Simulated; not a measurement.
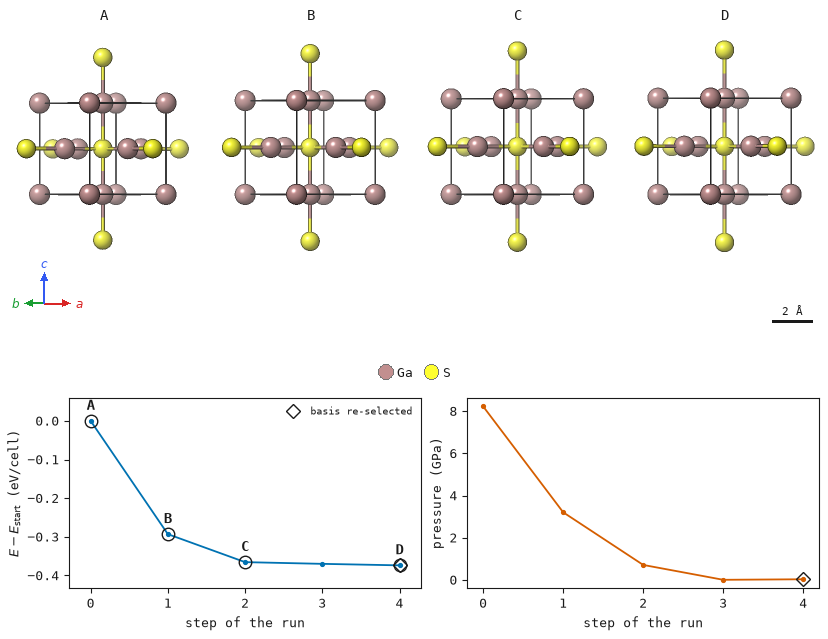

Frames of a relaxation of crystalline Ga4S (a generated structure, set up in Pm-3m) (coarse preliminary run), marked on the history of the run. A ball-and-stick model of the cell of the calculation, seen from a free direction.

The calculation used an electronic-structure code, DFT PBE, scalar-relativistic, plane waves, PAW. Settings: plane-wave cutoff 420 eV; k-point mesh 4 × 4 × 4; occupations gaussian; smearing width 0.1 eV; no spin polarisation; cell and atoms relaxed; force threshold 0.04 eV/Å; at most 70 steps.

> Describe the path.

No atom moves by more than 0.005 Å relative to the cell. The drawn cell changes as follows: a = b = c 4.640 → 4.891 Å (+5.4 %); the volume changes by +17.1 %. Near-neighbour distances that change, for instance: Ga–S 2.320 → 2.445 Å. The space group stays Pm-3m (No. 221). After 3 accepted moves (4 points after the start) the energy has fallen by 0.374 eV per cell of the calculation. All forces vanish by symmetry, so only the cell relaxes. The pressure goes from 8.22 to 0.03 GPa. The SCF was repeated once at an unchanged geometry on a basis and grid sized afresh for the cell, which shifted the energy by 3.9 meV per cell of the calculation at most. Energy changes below include the shifts from bases selected anew. From step 0 to 1: volume +8.6 %, energy −0.293 eV per cell of the calculation. From step 1 to 2: volume +5.8 %, energy −72.4 meV per cell of the calculation. From step 2 to 4: volume +2.0 %, energy −8.3 meV per cell of the calculation.

The PBE cell relaxation behind this (5 atoms in its input) took 15 s on one thread of Intel Xeon Platinum 8259CL (Skylake/Cascade Lake), with a peak memory of 0.44 GiB. Launch command: `dft run input.yaml --threads 1 --pin off --max-ram 2048MiB --backend cpu --events-out ev --progress --plain --runs-dir out`. The host was shared, so the time is rough. The program was a development build.
